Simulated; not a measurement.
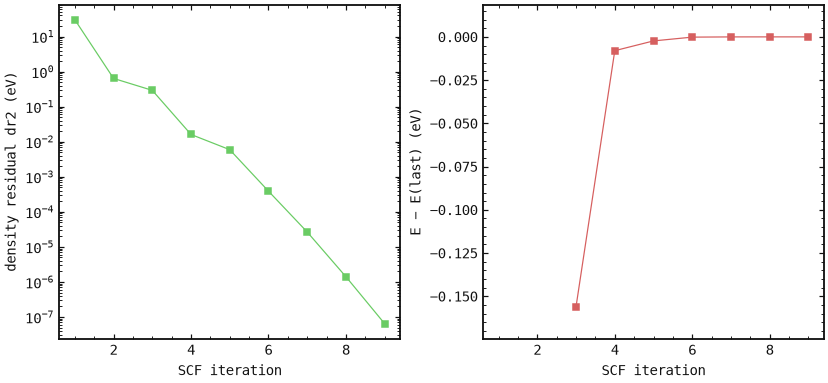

The plot shows the SCF iterations of a calculation: density residual dr2, Harris–Foulkes energy less its last value. The first two energies lie far off the scale and aren't drawn.

ZrIr3 (4 atoms in the cell), run with an electronic-structure code.

```
crystal:
  lattice:
    - [3.939996049, 0.0, 0.0]
    - [0.0, 3.939996049, 0.0]
    - [0.0, 0.0, 3.939996049]
  atoms:
    - { symbol: Zr, position: [0.0, 0.0, 0.0] }
    - { symbol: Ir, position: [0.0, 0.5, 0.5] }
    - { symbol: Ir, position: [0.5, 0.5, 0.0] }
    - { symbol: Ir, position: [0.5, 0.0, 0.5] }
basis:
  ecutwfc: 420
  ecutrho_ratio: 4
kpoints:
  mp_grid: { grid: [8, 8, 8] }
hamiltonian:
  xc: pbesol
  hubbard: { sites: [{ species: Ir, l: d, u_eff: -5.0 }] }
scf:
  occupations: { method: gaussian, width: 0.05 }
  max_iter: 60
output:
  forces: true
  stress: true
```

Launched with:
```bash
dft run input.yaml --threads 4 --pin off --max-ram 9216MiB --backend cpu --events-out ev --progress --plain --runs-dir out
```

### Was self-consistency reached?

The run converged; it took 9 iterations. The residual falls at every step.

### What is the residual at the start and at the end?

It starts near 30 and ends near 6 × 10⁻⁸ eV.

### Is anything amiss with this input?

The input holds a fault (an enormous or negative U). The SCF closed all the same, which doesn't make the results meaningful for the real system.

Timing: the run behind this (4 atoms in its input) took 2 s (wall time) on 4 threads of Arm Neoverse V2, with a peak memory of 0.45 GiB. The host was shared with other jobs. The program was a development build.
